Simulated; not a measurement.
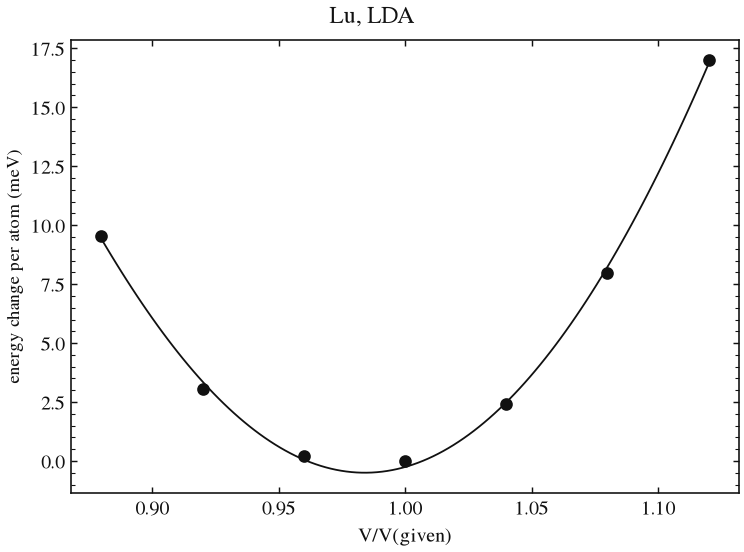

Plotted: energy change per atom against V/V(given) for Lu, space group Fd-3m (No. 227).

The given structure:
```
Lu
1.0
     0.00000    3.44698    3.44698
     3.44698    0.00000    3.44698
     3.44698    3.44698    0.00000
Lu
2
Direct
  0.12500 0.12500 0.12500
  0.87500 0.87500 0.87500
```

Calculation: plane-wave DFT, scalar-relativistic PAW made under PBE with cores redone for the functional, no dispersion; the given relaxed cell is scaled uniformly, energy at zero smearing counts from the unscaled cell, pressure at the given Fermi-Dirac smearing is positive in compression. Level: LDA, no spin polarisation.

| setting | value |
| --- | --- |
| wave cutoff | 420 eV |
| smearing width | 0.1 eV |
| k mesh | 9×9×9 |

V(given) is 40.96 Å³/atom.

**How stiff is the solid, and where is its volume at rest?**

A third-order Birch–Murnaghan fit gives V0 = 40.31 Å³/atom, B0 = 7.36 GPa.

Timing: 7 timed runs behind this (inputs of 2 atoms) took 3 to 5.1 s of wall time each (median 3.1 s), on 2 threads (processor not recorded). The program was a development build.
